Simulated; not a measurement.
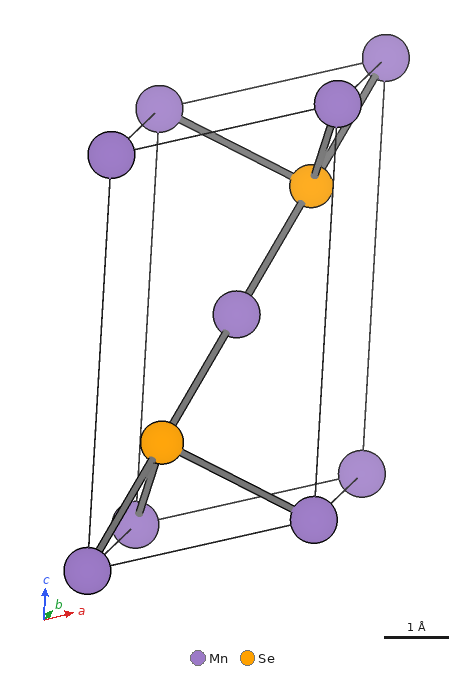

View slightly off an axis, drawn as a ball-and-stick model. The parallelepiped is the unit cell. Cell: a = 3.84 Å, b = 3.84 Å, c = 6.63 Å, α = 73.18°, β = 73.18°, γ = 60.00°.

The initial geometry was a generated cell, made by putting these elements into a known structure type (the compound may or may not exist in this form). What is shown is the relaxed result from DFT, PAW plane waves, r2SCAN.

### Summary of the structure:

It has the composition MnSe. Strictly the space group is R-3m (No. 166, within 0.01 Å). It is a distorted form of a face-centred cubic structure, space group Fm-3m (No. 225) within 0.25 Å: rock salt (NaCl type). The cell comprises 2 formula units: 2 Mn, 2 Se. Mn is coordinated by six Se in an octahedral arrangement at about 2.7 Å. Se bonds to six Mn in an octahedral arrangement at about 2.7 Å. The bonds build a three-dimensional framework.

All computed values are from DFT, PAW plane waves, r2SCAN. Settings: a 500 eV plane-wave basis, k-points about 0.31 Å⁻¹ apart, Fermi-Dirac smearing of 0.012 eV, collinear spins.

### Which atoms carry magnetic moments in this run, and how do they order?

The state reached is antiferromagnetic. Sizes: Mn 4.4 μB; net moment 0.0 μB in the run's cell of 4 atoms.

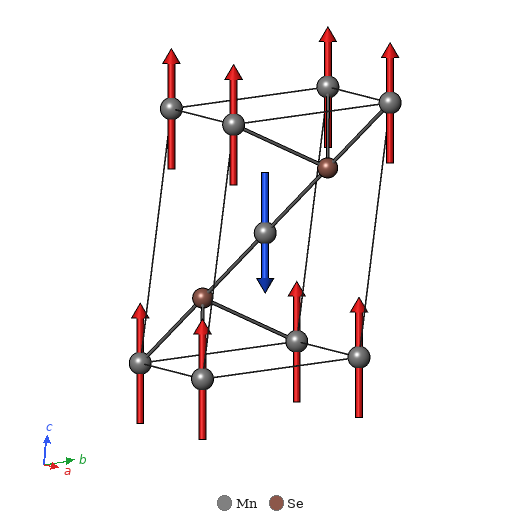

Site moments above 0.25 μB as arrows, small induced ones on non-metal atoms left out (red along the largest or up, blue against, purple across). The run's cell of 4 atoms is drawn in a reduced setting, so axes and origin can differ from the first picture.

### How large a gap does the method give, if there is one?

A semiconductor at this level, with a gap of 1.51 eV on the k-mesh.

### How charged are the atoms, by the Bader scheme?

Mn +1.19 e; Se -1.19 e.

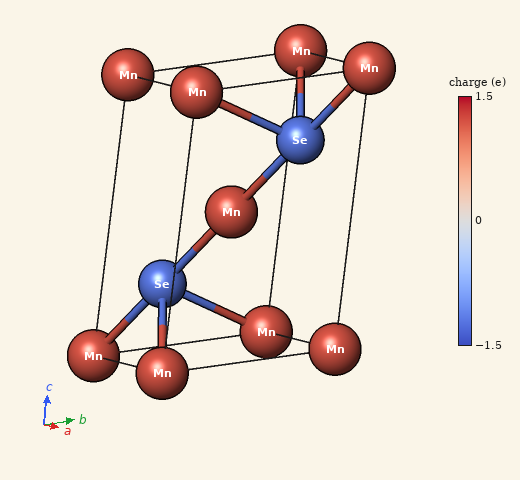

The atoms coloured by those charges. The run's cell of 4 atoms is drawn in a reduced setting, so axes and origin can differ from the first picture.

### Are forces and stress small enough to call this relaxed?

Yes. All forces vanish to within 0.01 eV/Å. The pressure is 0.0 GPa, close to zero.

Timing: the run behind this (4 atoms in its input) took 3 min (wall time) on 2 threads of Arm Neoverse V1, with a peak memory of 1.2 GiB. The command was `dft run input.yaml --threads 2 --pin off --max-ram 4096MiB --backend cpu --events-out ev --progress --plain --runs-dir out`. The host was shared, and the program was a development build.
